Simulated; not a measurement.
**CaZnF4: density, localisation and related maps**

The calculation's input:

```
crystal:
  lattice:
    - [4.1012316657, 0.0, 0.0]
    - [0.0, 4.1012316657, 0.0]
    - [0.0, 0.0, 6.9470736175]
  atoms:
    - { symbol: Ca, position: [0.0, 0.0, 0.0] }
    - { symbol: Zn, position: [0.5, 0.5, 0.5] }
    - { symbol: F, position: [0.5, 0.0, 0.0] }
    - { symbol: F, position: [0.0, 0.5, 0.0] }
    - { symbol: F, position: [0.0, 0.0, 0.3311750475] }
    - { symbol: F, position: [0.0, 0.0, 0.6688249525] }
basis:
  ecutwfc: 420
kpoints:
  mp_grid: { grid: [10, 10, 6] }
hamiltonian:
  xc: pbesol
scf:
  occupations: { method: gaussian, width: 0.1 }
output:
  forces: true
  stress: true
  eigenvalues: true
  write_density: true
  write_potential: true
  elf: true
  volumetric_format: npy
relax:
  adjacent_minimum: "off"
  f_tol: 0.01
  max_steps: 80
  cell: { stress_tol: 0.05 }
```

Command:

```sh
dft run input.yaml --threads 1 --pin off --max-ram 2560MiB --backend cpu --events-out ev --progress --plain --runs-dir out
```

Below, planes, directions and counts refer to the conventional cell (a = 4.11 Å, b = 4.11 Å, c = 6.99 Å, α = 90.00°, β = 90.00°, γ = 90.00°).

The fields are those of the run's last geometry, not of the input's.

Space group P4/mmm; started from the RbAlF4_123 prototype, which need not be the ambient phase.

All numbers below come from DFT PBEsol, scalar-relativistic, plane waves, PAW.

The density is the valence pseudo-density of a PAW calculation; it isn't the true density close to the nuclei.

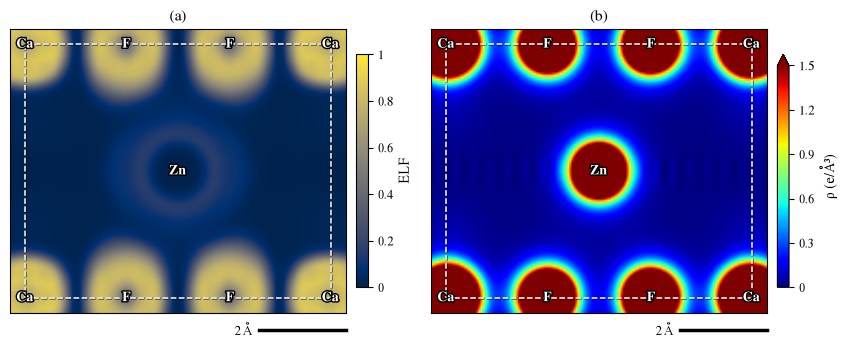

Figure 1. (a) electron localisation function; (b) valence pseudo-density on the (11̄0) plane of the conventional cell.

**Read the bonding off the picture.**

The plane passes through Ca, Zn and F nuclei. Zn–F (3.14 Å): ρ is about 0.05 e/Å³ halfway; the ELF is about 0.05 at the midpoint; no shared electron pair shows on this line. Ca–F (2.31 Å): ρ is about 0.26 e/Å³ halfway; the ELF peaks at about 0.85 in the valence shell of F, 0.6 Å from its nucleus, and drops to about 0.05 between the two atoms; no shared electron pair shows on this line. The density dies away to nearly zero in the voids. The features right at Ca lie inside the PAW spheres, where the map follows smoothed inner orbitals and isn't to be read closely.

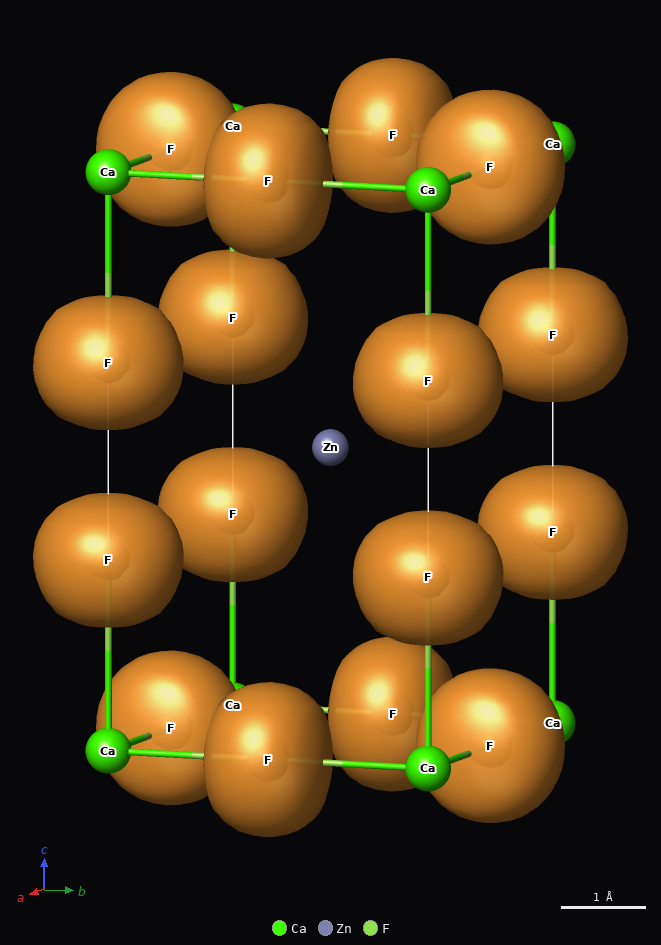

Figure 2. Isosurface of the ELF at 0.65 (orange), seen slightly off an axis. Only the valence region is drawn (cores and ρ < 0.01 e/Å³ removed). Sticks mark near contacts.

**Identify the bonds, lone pairs and shells in this picture.**

The ELF exceeds this value in four regions wrapped around F (the valence shell of each), counted in one cell of 6 atoms. Any copies at cell faces, edges or corners count once. Profiles from the grid: Ca–F (2.05 Å): the ELF peaks at about 0.80 in the valence shell of F, 0.5 Å from its nucleus, and drops to about 0.10 between the two atoms (no shared electron pair shows on this line).

**Metal or insulator at this level of theory?**

It has no gap at the Fermi level at this level of theory.

Time and hardware: the PBEsol cell relaxation behind this (6 atoms in its input) took 81 s of wall time on one thread of Intel Xeon Platinum 8375C (Ice Lake), with a peak memory of 0.61 GiB. The host was shared, so the time is rough. The program was a development build.
